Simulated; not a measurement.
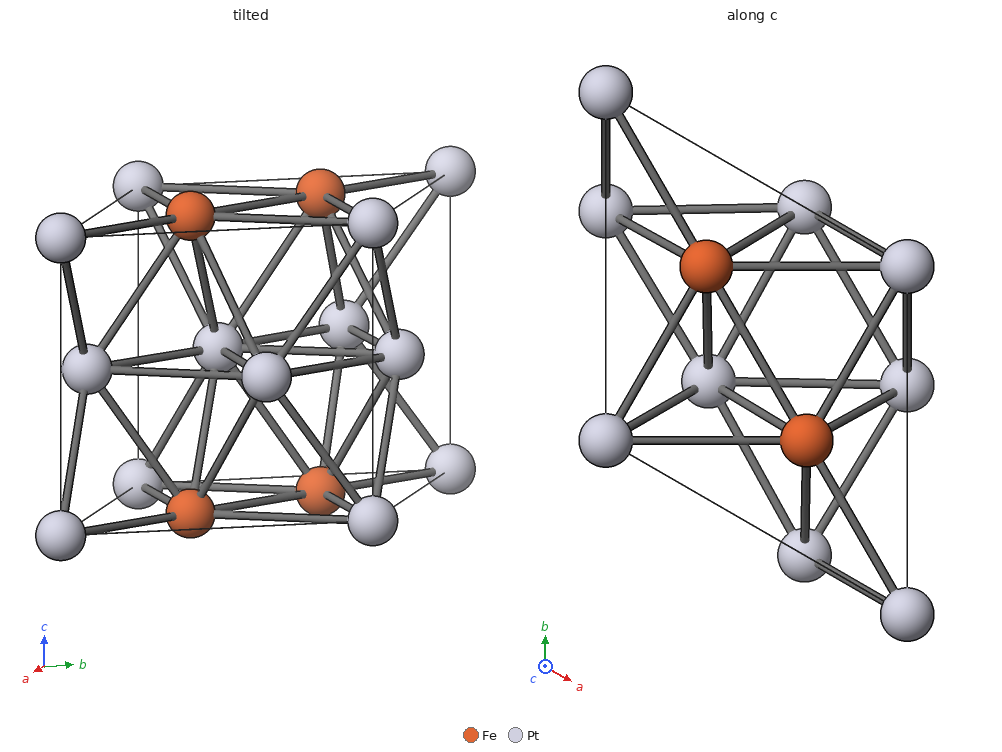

Shown here is a ball-and-stick view of the crystal, taken slightly off an axis and along the c axis. The outline marks the conventional unit cell. Cell: a = 4.79 Å, b = 4.79 Å, c = 4.45 Å, α = 90.00°, β = 90.00°, γ = 120.00°.

Starting structure: a structure type filled with these elements by a generator (whether the compound takes this form wasn't checked). Earlier steps of the study, as a rule a relaxation of our own, may have changed the cell and positions, so they can lie some per cent off the listed ones. A calculation with the program used it as input.

### Describe the arrangement of the atoms.

Its composition is FePt₂. The structure has P-62m (No. 189) symmetry and a primitive hexagonal lattice. The cell comprises 2 formula units: 2 Fe, 4 Pt. About every Fe there are nine Pt and three Fe in an anticuboctahedral arrangement (about 2.7 Å to Pt, 2.8 Å to Fe). Pt takes two kinds of site: 3g with eight Pt and four Fe in an anticuboctahedral arrangement (about 2.7 to 2.8 Å to Pt, 2.7 Å to Fe); 1a with six Fe and six Pt in an anticuboctahedral arrangement (about 2.8 Å to Fe, 2.8 Å to Pt). The bonds build a three-dimensional framework.

Level of theory and settings: unnamed code, DFT PBE, scalar-relativistic, plane waves, PAW, plane waves up to 420 eV, Brillouin-zone sampling on a 12×12×8 mesh, Gaussian smearing of 0.1 eV, collinear spins.

### Which atoms carry magnetic moments in this run, and how do they order?

The state reached is ferromagnetic. Sizes: Fe 3.1 μB and Pt 0.4 μB; net moment 7.7 μB in the run's cell of 6 atoms.

### Is the electronic structure metallic or gapped?

No gap: in this calculation bands cross the Fermi level.

### What does a Bader analysis give?

Fe +0.71 e; Pt -0.46 to -0.32 e.

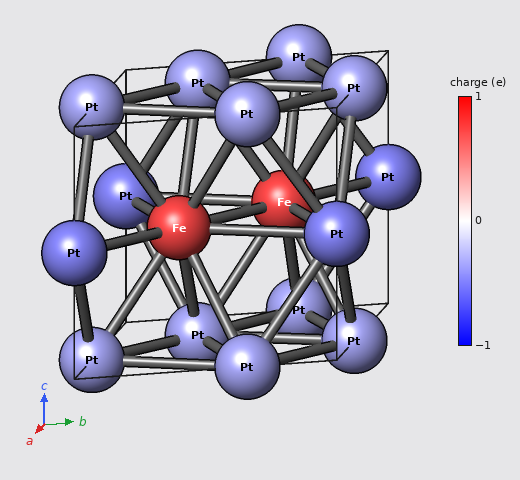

The atoms coloured by those charges. The run's cell of 6 atoms is drawn, so axes and origin can differ from the first picture.

### Is this an equilibrium geometry for the method given?

Yes. All forces vanish to within 0.01 eV/Å. The pressure is 0.0 GPa, close to zero.

Run time: the run behind this (6 atoms in its input, 2 SCF iterations) took 2.8 min of wall time on 4 threads of Intel Xeon at 2.5 GHz (Skylake/Cascade Lake), with a peak memory of 1.1 GiB. Command: `dft run input.yaml --threads 4 --pin off --max-ram 8192MiB --backend cpu --events-out ev --progress --plain --runs-dir out`. The host was shared, so the time is rough. The program was a development build.
